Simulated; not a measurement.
Consider H4IN.

```
H I N
1.0
     3.06580    0.00000    0.00000
     0.00000    3.06580    0.00000
     0.00000    0.00000    6.15737
H I N
4 1 1
Cartesian
  1.5329 0.0000 5.6737
  0.0000 1.5329 0.4837
  1.5329 0.0000 0.4837
  0.0000 1.5329 5.6737
  1.5329 1.5329 3.0787
  0.0000 0.0000 0.0000
```

Space group P4/mmm; a cell that goes back to a database of computed crystals (as listed there, or changed since), not necessarily the ambient phase; started from the Mg4SiGe-123 prototype, which need not be the ambient phase.

Level of theory: DFT, PBEsol, plane waves, PAW.

**What can the converged valence pseudo-density and electron localisation function tell about the bonding?**

H–H (0.97 Å): the density is about 0.96 e/Å³ at the midpoint; the ELF is about 0.95 at the midpoint.
I–I (3.07 Å): ρ at the midpoint is about 0.26 e/Å³; the ELF is about 0.35 at the midpoint.

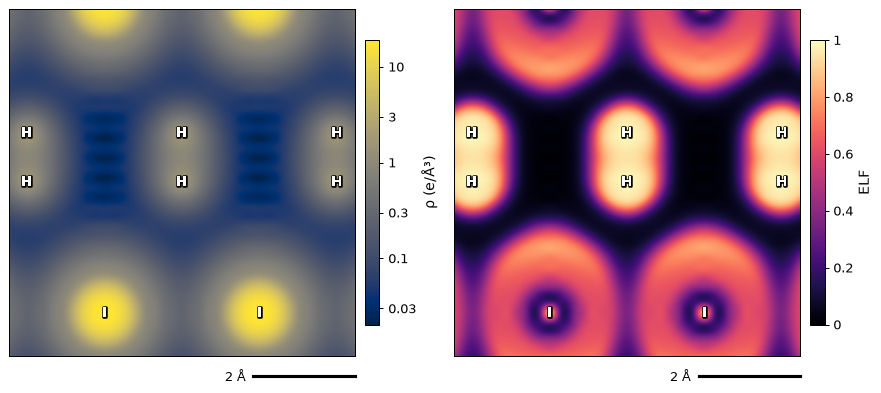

Computed valence pseudo-density and electron localisation function on the (100) plane of the conventional cell, in this order. 

In a PAW calculation such maps are meaningful between the atoms, not at the nuclei.

The PBEsol relaxation behind this (6 atoms in its input) took 24 s of wall time on 2 threads of Arm Neoverse V2, with a peak memory of 0.37 GiB. The command was `dft run input.yaml --threads 2 --pin off --max-ram 2211MiB --backend cpu --events-out ev --progress --plain --runs-dir out`. The host was shared, so the time is rough. The program was a development build.
